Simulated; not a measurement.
**EuS: density, localisation and related maps**

Input file:

```
crystal:
  lattice:
    - [0.0, 2.9923768132, 2.9923768132]
    - [2.9923768132, 0.0, 2.9923768132]
    - [2.9923768132, 2.9923768132, 0.0]
  atoms:
    - { symbol: Eu, position: [0.5, 0.5, 0.5], spin: 7.56 }
    - { symbol: S, position: [0.0033418251, 0.0033418251, -0.0033418251] }
basis:
  ecutwfc: 420
  ecutrho_ratio: 4
kpoints:
  mp_grid: { grid: [8, 8, 8] }
hamiltonian:
  xc: pbe
  hubbard: { sites: [{ species: Eu, l: f, u_eff: 6.0 }] }
scf:
  occupations: { method: gaussian, width: 0.05 }
  lower_state_search: "off"
output:
  forces: true
  stress: true
  eigenvalues: true
  populations: true
  hubbard: { sites: [{ species: Eu, l: f }] }
  write_density: true
  write_potential: true
  elf: true
  volumetric_format: npy
magnetization:
  spin_polarized: true
checkpoint:
  read: start.run
  write: ck
  compress: false
  write_wavefunctions: false
  write_every: 100000
```

Run with:

```sh
dft run input.yaml --threads 4 --pin off --max-ram 7168MiB --backend cpu --events-out ev --progress --plain --runs-dir out
```

Below, planes, directions and counts refer to the conventional cell (a = 4.23 Å, b = 4.23 Å, c = 5.98 Å, α = 90.00°, β = 90.00°, γ = 90.00°).

Space group I4mm; started from the rocksalt prototype; changed on purpose from its base cell (atom 2 (S) moved 0.02 A along z); Hubbard U of 6 eV on Eu f only; spin-polarised.

All numbers below come from an electronic-structure code, DFT PBE+U, scalar-relativistic, plane waves, PAW.

The density is the valence pseudo-density of a PAW calculation; it isn't the true density close to the nuclei.

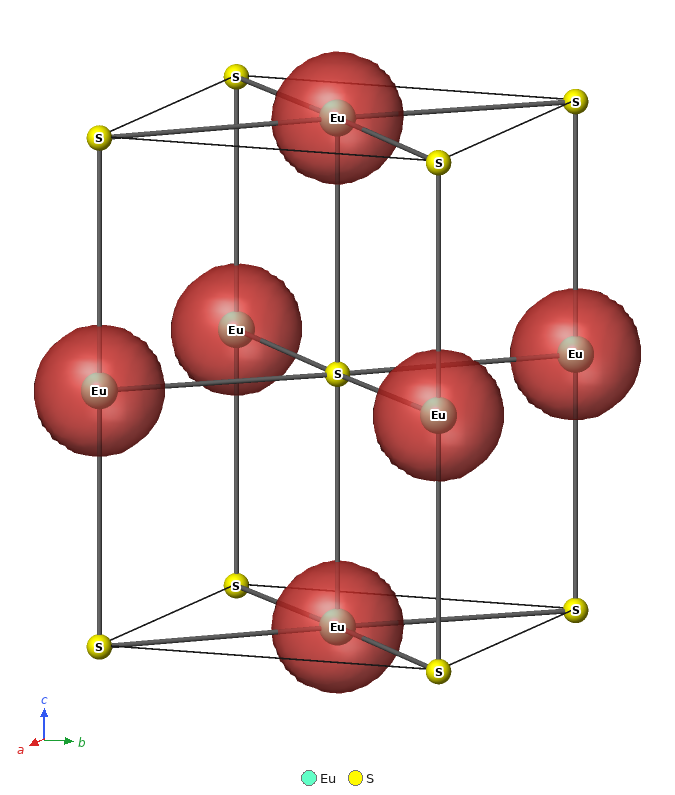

Figure 1. Isosurface of the spin density at +0.6 e/Å³ (red), seen slightly off an axis. Sticks mark near contacts.

Which atoms carry the moments, and with what signs?

The largest spin moments sit on Eu: +6.9 μB (×2) in one cell of 4 atoms, with smaller moments on other sites: S (up to −0.07 μB): parallel main moments, as the calculation's own cell holds one site of this kind. The cell of the calculation (2 atoms) carries 7.0 μB of net spin moment.

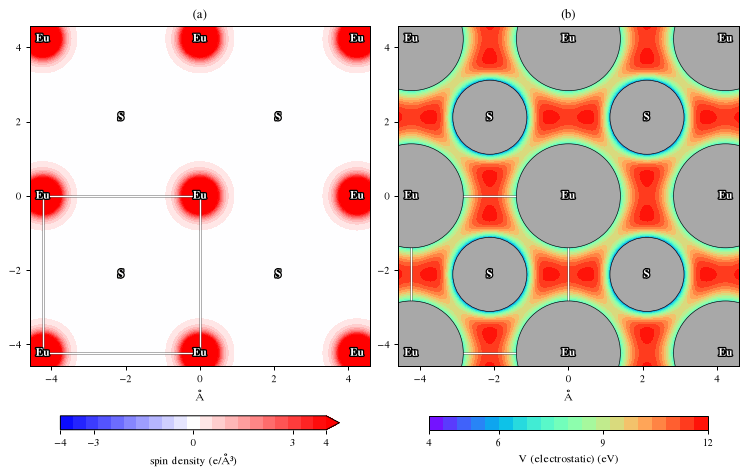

Figure 2. (a) spin density (up minus down); (b) electrostatic potential energy of an electron on the (001) plane of the conventional cell. Grey discs cover the atomic cores in the potential map.

What does the map show?

The plane passes through Eu and S nuclei.

Outside the cores the potential energy rises away from the atoms and is highest about 1.6 Å from the nearest atoms; its zero is arbitrary.

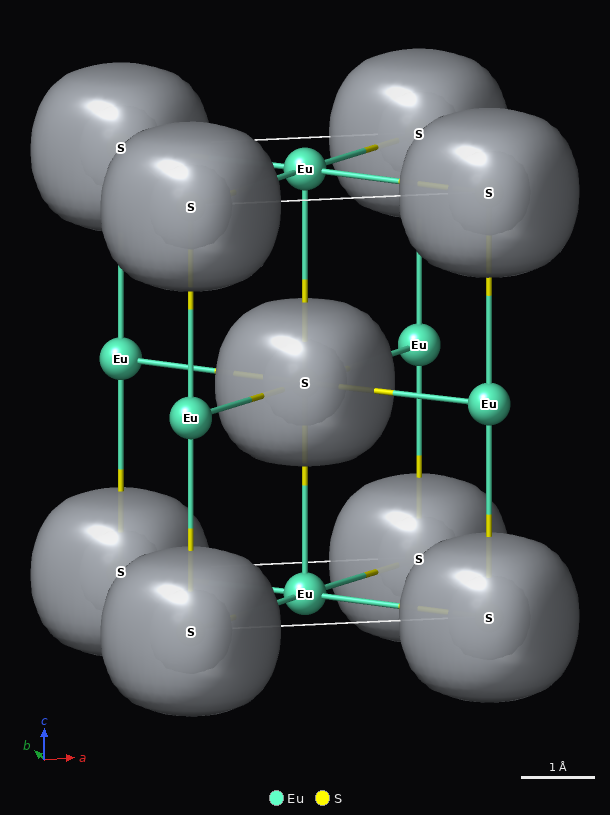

Figure 3. Isosurface of the electron localisation function at 0.75 (grey), seen slightly off an axis. Core shells and regions of very low density are left out. Sticks mark near contacts.

Where are the electrons localised?

The ELF exceeds this value in two regions wrapped around S (the valence shell of each), counted in one cell of 4 atoms. Regions shared between cells count once. Profiles from the grid: Eu–S (2.97 Å): the ELF peaks at about 0.85 in the valence shell of S, 0.9 Å from its nucleus, and drops to about 0.10 between the two atoms: no shared electron pair shows on this line.

Does the calculation make it a metal, or give it a gap?

It is gapped, with a Kohn–Sham gap of 0.78 eV at the computed k-points (the band edges may lie off the mesh, which would make the gap smaller).

Run time: the PBE+U single point behind this (2 atoms in its input) took 3.4 s of wall time on 4 threads of Arm Neoverse V2, with a peak memory of 0.51 GiB. The host was shared, so the time is rough. The program was a development build.
